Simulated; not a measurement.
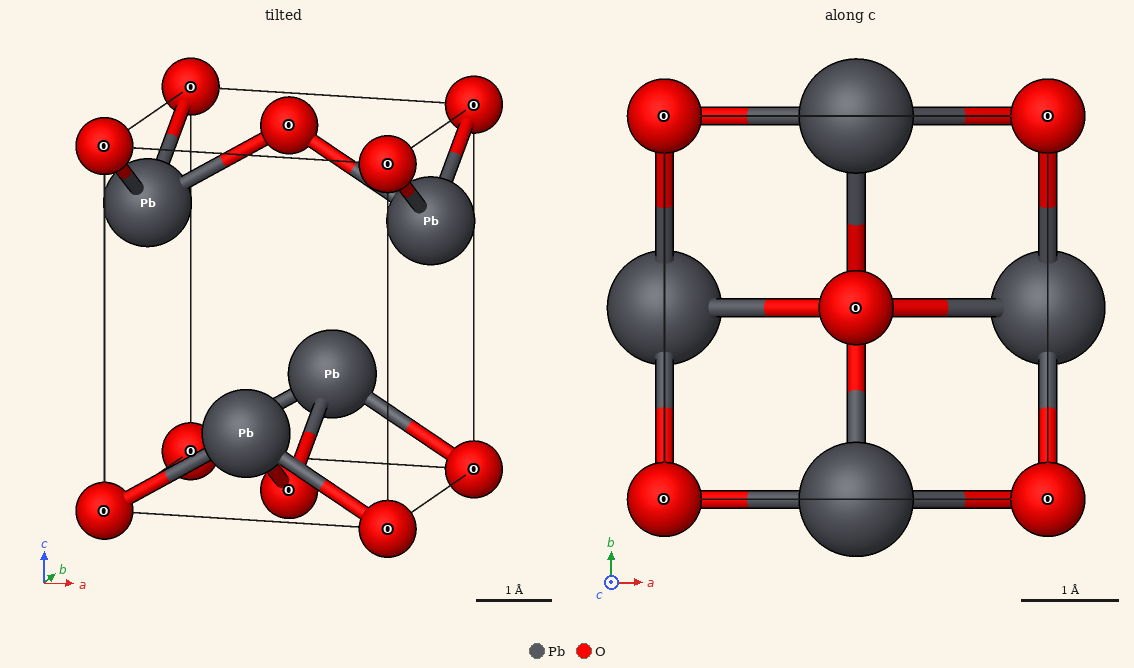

The crystal in a ball-and-stick representation, seen slightly off an axis and along the c axis. The frame is the conventional unit cell; atoms at its boundary are shown with their periodic copies.

PbO, space group P4/nmm (No. 129), a = 3.978 Å, b = 3.978 Å, c = 5.013 Å, α = 90.00°, β = 90.00°, γ = 90.00°. The cell started as a structure type known for this compound. Earlier steps of the study may have refined or changed the cell and positions. A calculation with the program used it as input.

This one geometry was computed with an electronic-structure code (DFT, plane waves, PAW) at three levels of theory: PBEsol with spin-orbit coupling, r2SCAN and PBEsol.

> How does the band gap change with the level of theory?

PBEsol with spin-orbit coupling: a gap of 1.11 eV, indirect; PBEsol: a gap of 1.15 eV on the k-mesh; r2SCAN: a gap of 1.52 eV on the k-mesh.

> Collect the results in a table.

| level | cutoff (eV) | k-mesh of the run's cell | gap (eV) | pressure (GPa) |
| --- | --- | --- | --- | --- |
| PBEsol with spin-orbit coupling | 420 | 6×6×6 | 1.11 | 0.2 |
| r2SCAN | 500 | 8×8×8 | 1.52 | 1.1 |
| PBEsol | 420 | 8×8×8 | 1.15 | 0.4 |

Gaps are taken on the k-mesh, the band path or extra points of each run.

Wall times with 4 atoms in the input: PBEsol single point, 1.7 s on 8 threads of Arm Neoverse V2; r2SCAN single point, 11 s on 4 threads of Intel Xeon Platinum 8259CL (Skylake/Cascade Lake); PBEsol single point with spin-orbit coupling, 25 s on 8 threads of Arm Neoverse V2. The times give a sense of scale, and aren't a controlled comparison. The hosts were shared, so the times are rough. The program was a development build.
